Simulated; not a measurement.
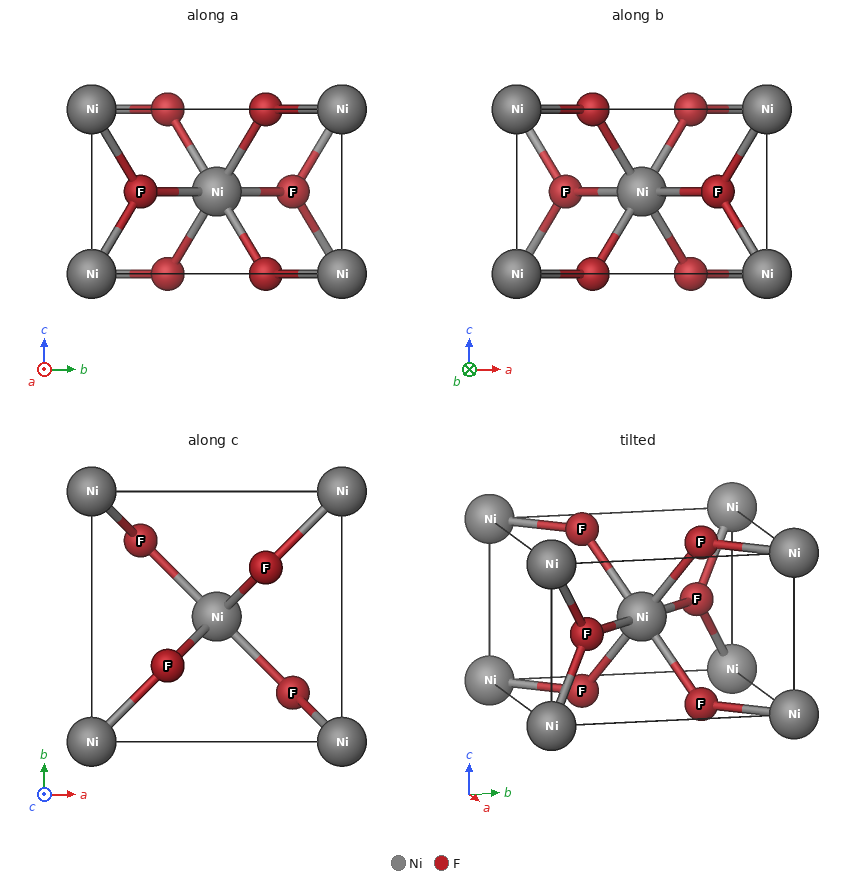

An orthographic ball-and-stick view of the structure, along the a axis, along the b axis, along the c axis and slightly off an axis. Lines trace the edges of the conventional unit cell.

Lattice parameters: a = 4.6000 Å, b = 4.6000 Å, c = 3.0238 Å, α = 90.000°, β = 90.000°, γ = 90.000°.

Give the atomic positions as a CIF in P1 with every atom of the cell, with free fractional coordinates to two decimals.

Answer.
```cif
data_structure
_symmetry_space_group_name_H-M 'P 1'
_symmetry_Int_Tables_number 1
_cell_length_a 4.6000
_cell_length_b 4.6000
_cell_length_c 3.0238
_cell_angle_alpha 90.000
_cell_angle_beta 90.000
_cell_angle_gamma 90.000
_cell_volume 63.98
loop_
_atom_site_label
_atom_site_type_symbol
_atom_site_fract_x
_atom_site_fract_y
_atom_site_fract_z
_atom_site_occupancy
Ni1 Ni 0.00 0.00 0.00 1
Ni2 Ni 0.50 0.50 0.50 1
F1 F 0.30 0.30 0.00 1
F2 F 0.70 0.70 0.00 1
F3 F 0.80 0.20 0.50 1
F4 F 0.20 0.80 0.50 1
```

The model is a generated cell, made by putting these elements into a known structure type (the compound may or may not exist in this form); its atoms and cell weren't optimised. The program was used for an electronic-structure calculation on it.

At this level of theory the cell isn't at rest (compressed, at 13 GPa), so its distances can differ from those at equilibrium, the more so the softer the solid.

Run time: the run behind this (6 atoms in its input) needed 71 s (wall time) on one thread (processor not recorded). The program was a development build.
